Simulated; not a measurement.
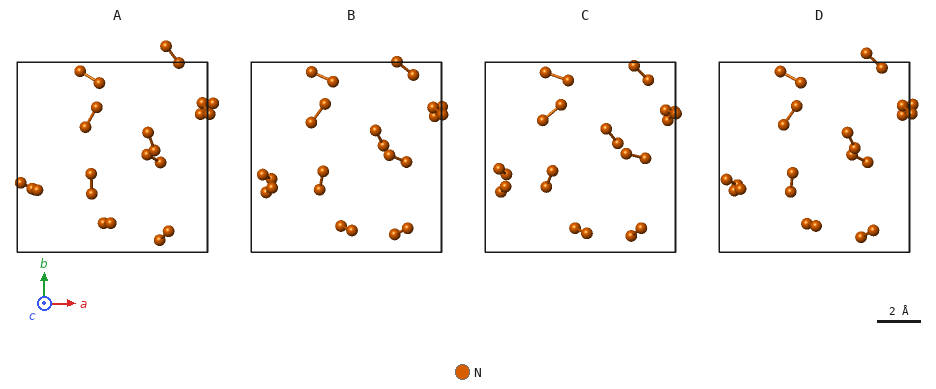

4 geometries from one relaxation of an amorphous cell of composition N, in shuffled order. A ball-and-stick model of the cell of the calculation, seen along the c axis.

The cell holds 12 N2. The run prepares the start of a later molecular dynamics calculation, from a guessed geometry.

Level of theory: DFT PBEsol, scalar-relativistic, plane waves, PAW. (plane-wave cutoff 420 eV; k-point mesh 1 × 1 × 1; occupations fermi dirac; smearing width 0.05 eV; no spin polarisation; atoms relaxed in a fixed cell; force threshold 0.3 eV/Å; at most 15 steps)

Question: Put them in the order of the run, from the start to the converged end.

Answer: C, B, D, A. They are steps 0, 2, 4, 9, at +78.0 meV per atom, +15.2 meV per atom, +4.1 meV per atom relative to the last. An N atom moves most: 0.95 Å along [0 3 −1]. The cell doesn't change. Near-neighbour distances that change, for instance: N–N 1.130 → 1.102 Å. The energy falls by 78.0 meV per atom in 7 accepted moves (9 points after the start). Largest force component: 3.8 eV/Å at the start, 0.27 eV/Å at the end. The line search rejected the trial steps at points 6, 8 of the run, counted from 0. The forces were under the threshold at step 7 (counted from 0), but the run went on from there. Cost: 43 s on 1 thread of Arm Neoverse V1, on a shared host, peak memory 0.51 GiB.

Limits of the set-up: the program's low-accuracy preset was used.
